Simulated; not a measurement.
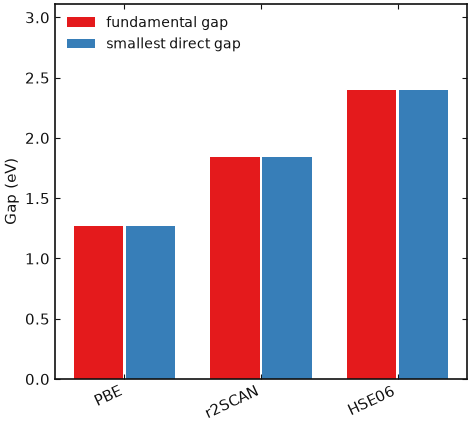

Gaps of ZnSe, space group Imm2, 2 atoms in the cell, zincblende type, shear (xy) strain +0.8%, at several levels of theory on one cell (plane waves and PAW; edges over the mesh and the special points).

> How does the gap depend on the level, and does its kind change?

In rising order: PBE 1.27 eV, r2SCAN 1.84 eV and HSE06 2.40 eV. It is direct at every level.

Time and hardware: 3 timed runs behind this (inputs of 2 atoms) took 2.6 to 51 s of wall time each, on 4 threads (processor not recorded). The program was a development build.
